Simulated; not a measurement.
**AlH3: density, localisation and related maps**

```cif
data_structure
_symmetry_space_group_name_H-M 'P 1'
_symmetry_Int_Tables_number 1
_cell_length_a 3.4257
_cell_length_b 10.5757
_cell_length_c 2.6100
_cell_angle_alpha 90.000
_cell_angle_beta 90.000
_cell_angle_gamma 90.000
_cell_volume 94.56
loop_
_atom_site_label
_atom_site_type_symbol
_atom_site_fract_x
_atom_site_fract_y
_atom_site_fract_z
_atom_site_occupancy
Al1 Al 0.00000 0.50000 0.50000 1
Al2 Al 0.50000 0.00000 0.50000 1
H1 H 0.00000 0.61063 0.00000 1
H2 H 0.50000 0.11063 0.00000 1
H3 H 0.00000 0.38937 0.00000 1
H4 H 0.50000 0.88937 0.00000 1
H5 H 0.00000 0.00000 0.50000 1
H6 H 0.50000 0.50000 0.50000 1
```

Space group Cmmm; a generated structure, not necessarily the stable one.

Level of theory: DFT PBE, scalar-relativistic, plane waves, PAW.

The density is the valence pseudo-density of a PAW calculation; it isn't the true density close to the nuclei.

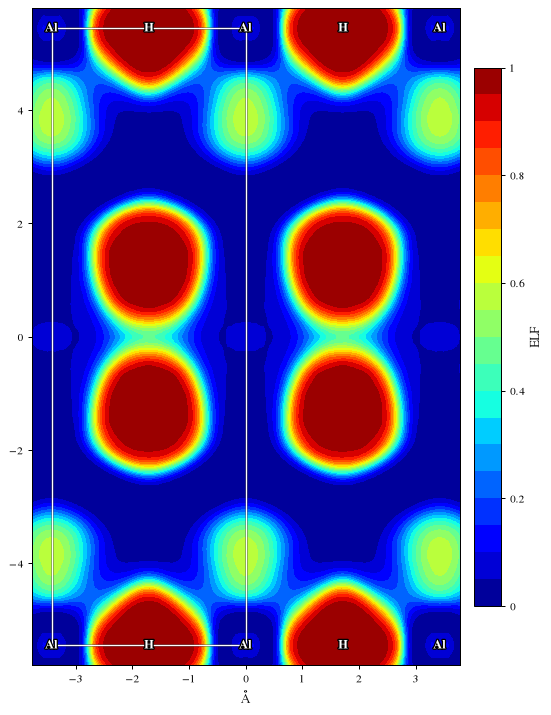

Figure 1. Electron localisation function on the (011) plane of the conventional cell.

> What do the fields say about this system?

Atoms in the plane: Al and H. Atoms just off the plane (H, 0.3 Å away) can leave unmarked features too. Al–H (1.71 Å): the ELF climbs to about 1 towards the hydrogen.

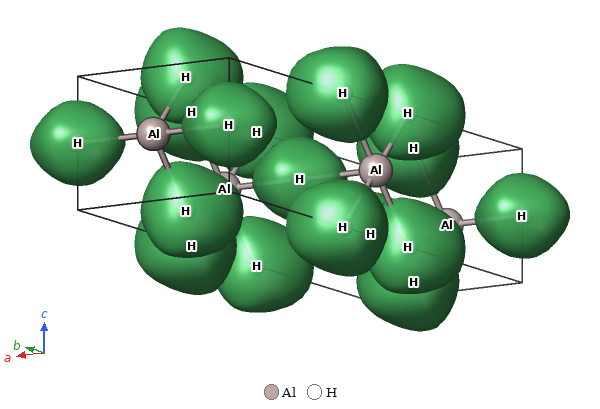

Figure 2. Isosurface of the ELF at 0.75 (green), seen at an oblique angle. Only the valence region is drawn (cores and ρ < 0.01 e/Å³ removed). Sticks mark near contacts.

> Where are the electrons localised?

At this value the surface marks out six regions around hydrogen nuclei, counted in one cell of 8 atoms. Regions shared between cells count once.

> Does the calculation make it a metal, or give it a gap?

It is gapped, with a Kohn–Sham gap of 2.1 eV at the computed k-points, an upper bound to the gap of this method.

Timing: the PBE cell relaxation behind this (4 atoms in its input) needed 7.2 s (wall time) on one thread of Arm Neoverse V1, with a peak memory of 0.35 GiB. Command: `dft run input.yaml --threads 1 --pin off --max-ram 2560MiB --backend cpu --events-out ev --progress --plain --runs-dir out`. The host was shared with other jobs. The program was a development build.
